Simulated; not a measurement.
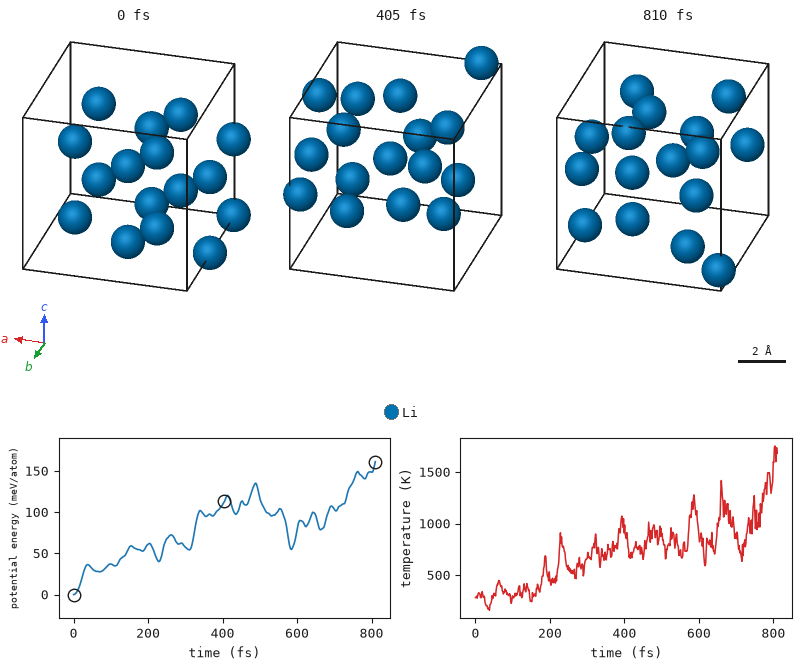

First-principles dynamics of a 16-atom cell of Li, 810 fs long. The cell was cut from the bcc crystal. Frames and the history of the run. Style: spheres-only. Shown: the simulation cell, from a free direction. Atoms that leave the cell re-enter on the other side.

These are results of an electronic-structure code, DFT LDA, scalar-relativistic, plane waves, PAW, not measurements. Settings: plane-wave cutoff 420 eV; k-point mesh 2 × 2 × 2; Fermi-Dirac smearing 0.11 eV; low-accuracy preset; volume 1.15 times that of the reference cell; Langevin thermostat (NVT); set temperature 300 K, then to 1300 K over 540 steps; time step 1.5 fs; friction 0.02 per fs.

> What do the frames and curves show?

Under the programmed temperature the kinetic temperature goes from 303 K (first eighth) to 1162 K (last eighth), with a peak of 1753 K. The potential energy in the second half lies on average 108 meV per atom above the first frame. In the second half of the run the atoms are, in the root-mean-square, this far from where they began (common drift taken out): Li 0.68 Å. Against the typical shortest distance between atoms in the first frame, about 3.2 Å these are large excursions, but over 810 fs one can't yet tell strong vibration from the start of diffusion.

Limits of the set-up: the k-point mesh may be coarse for a cell with partly filled bands; the program's low-accuracy preset was used.

The LDA dynamics run behind this (16 atoms in its input) took 35 min (wall time) on one thread of Arm Neoverse V1. Launch command: `dft run input.yaml --threads 1 --pin off --max-ram 3072MiB --backend cpu --events-out ev --progress --plain --runs-dir out`. The host was shared, so the time is rough. The program was a development build.
